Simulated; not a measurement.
CH₄: molecular dynamics (part 5 of 5)

CH₄ (disordered cell, 40 atoms in the cell); DFT PBE-D3(BJ), scalar-relativistic, plane waves, PAW, no spin polarisation; cutoff 420 eV, 1×1×1 k-mesh, Fermi–Dirac smearing of 0.05 eV. It belongs to a series of runs on one base structure; here: dynamics from the start.

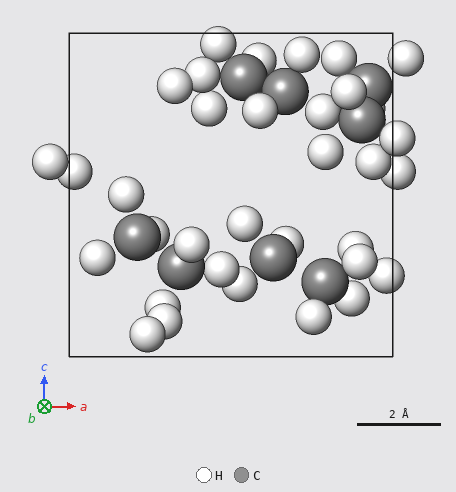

**Figure 1.** The geometry at step 300 of the log (spheres-only view of the cell of the calculation, along the b axis).

Trajectory as extended XYZ, continued
```
40
Lattice="7.8730 0.0000 0.0000 0.0000 7.8730 0.0000 0.0000 0.0000 7.8730" Properties=species:S:1:pos:R:3:forces:R:3 step=300 time_fs=150.0 energy=-2519.40625 temperature=875.7
H     0.1246    6.1396    4.5030   -1.2721  -0.8624   0.5356
H    -0.4662    5.6333    4.7427    1.1665   1.2925  -0.5556
H     1.9060    1.0518    8.4184    0.3403   0.4914   0.3333
H     2.3129    1.6303    8.7314   -0.4540  -0.6364  -0.2554
H     7.7262    2.8710    1.9725   -1.3081  -0.7183   0.6683
H     7.0693    2.5327    2.3123    1.2755   0.6466  -0.6745
H     3.2403    3.0322    6.8609   -0.4283  -0.1159  -0.2593
H     2.5729    2.7683    6.5910    0.4724   0.2348   0.1160
C     7.2937    3.6450    6.5738    2.9541  -0.0914  -1.3727
C     7.1280    2.3637    5.7686   -2.9822  -0.0835  -0.3033
H     7.2546    4.5875    6.0371    0.2141  -0.0273  -0.3469
H     6.5674    3.7108    7.2591   -3.3256   0.1891   2.6128
H     8.1959    3.6945    7.2605   -0.3313  -0.3586  -1.0591
H     6.2388    2.2743    4.9828    1.6615   0.8966   1.2574
H     7.9859    1.9902    5.3113    1.7618  -0.4088  -1.0823
H     6.8069    1.5833    6.4485    0.0718  -0.4511   0.5371
C     5.2542   -1.3309    6.4548   -0.6214  -1.2362   0.8592
C     4.2536   -0.1049    6.7985   -1.3382  -1.7526  -0.2296
H     5.6632   -2.0239    7.3528   -0.8859   2.4375  -1.4222
H     4.6460   -2.2660    5.9873    1.3485   2.4564  -0.1494
H     6.1778   -0.8997    5.9612   -1.0927  -1.0684  -0.1463
H     3.4054    0.1291    6.0416    1.7470  -0.3694   0.3996
H     3.6279   -0.4821    7.6060   -0.1787  -0.1190   0.4482
H     4.6089    0.8494    7.2022    0.7015  -0.1717  -0.3557
C     6.2289    6.1005    1.8229   -0.4967   2.7417  -0.6159
C     4.9702    6.9445    2.4070    0.1380  -0.8490   0.4489
H     6.9721    5.9043    2.6174   -0.9160  -1.1355  -0.1109
H     5.9509    5.2991    0.9702    0.9628   1.6223   2.3758
H     6.8762    7.0310    1.4161   -1.3728  -2.0030  -0.3659
H     4.1467    7.1615    1.7690   -0.2022   0.1472  -1.9104
H     4.2733    6.7216    3.2333    0.9905  -1.5301   0.6758
H     5.2760    7.9097    2.7431    0.8571   1.0332   0.0714
C     1.6564    5.0028    2.9086    0.3715  -2.9032   0.5890
C     2.7259    4.0534    2.1975   -2.4659  -2.7868   0.5478
H     0.6860    4.9755    2.4052    0.2702   0.0570  -0.3392
H     1.3839    4.6762    3.9490    0.6588   0.0741  -0.7255
H     2.0064    5.9915    2.9773    0.5051   1.5592  -0.0264
H     3.7062    4.4176    2.1232    1.3401   1.2282  -0.4959
H     2.9769    2.9983    2.7229   -1.1005   2.0362  -0.5995
H     2.2754    3.7370    1.1953    0.9633   0.5346   0.9260
```

Results in brief

- outcome: finished
- mean temperature over the second half: 981 K
- trajectory: 300 steps, 150 fs
- ensemble: nvt_langevin
- temperature in the input: 1000.0 K
- time step: 0.5 fs
- electrons treated: 64
- potential energy (free energy of the electrons) (last step): −2519.4063 eV
- Fermi energy (last step): −1.345 eV
- largest force (length of the vector) (last step): 4.233 eV/Å
- wall time: 12 min
- peak memory: 0.51 GiB

Notes

The input asks for low accuracy. The k-point mesh may be coarse for a cell of this size, so the results may not be converged. So short a trajectory is not equilibrated. The logged temperature at the start can lie below the typed one, since it is counted over all degrees of freedom.

Hardware: one thread of Intel Xeon Platinum 8259CL (Skylake/Cascade Lake). The host was shared, and the program was a development build.
